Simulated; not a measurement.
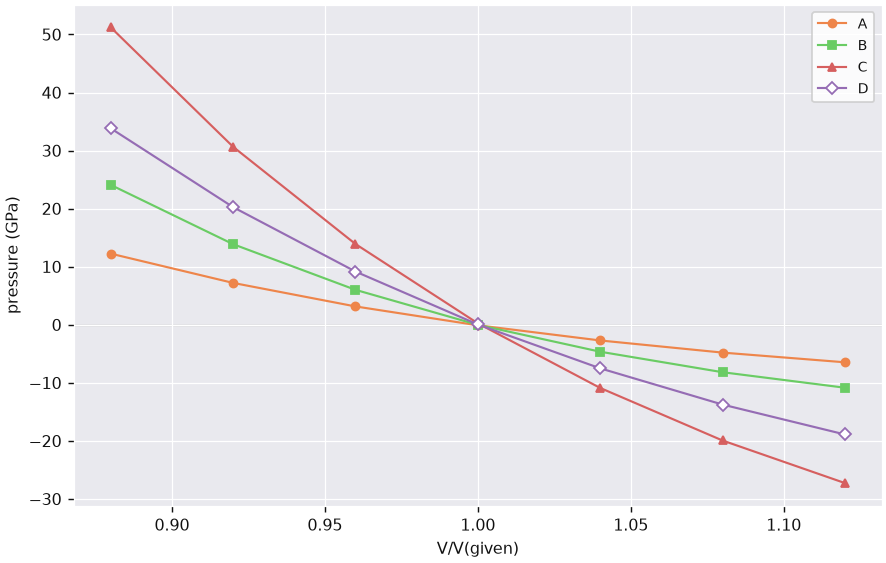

The picture above shows the pressure against V/V(given), with one curve for each element, for Ag, Al, Ta and W (all in space group P6/mmm (No. 191)). The labels are replaced by letters.

Method: plane-wave DFT, scalar-relativistic PAW made under PBE with cores redone for the functional, no dispersion; the given relaxed cell is scaled uniformly, energy at zero smearing counts from the unscaled cell, pressure at the given Fermi-Dirac smearing is positive in compression. Level: LDA, no spin polarisation.

| setting | value |
| --- | --- |
| wave cutoff | 420 eV |
| smearing width | 0.1 eV |

**Which letter stands for which compound?**

A: Al; B: Ag; C: W; D: Ta.

Time and hardware: 28 timed runs behind this needed 0.95 to 3.9 s of wall time each (median 2.5 s), on 2 threads of Arm Neoverse V1 or Arm Neoverse V2 (where recorded). Some shared hosts; development build.
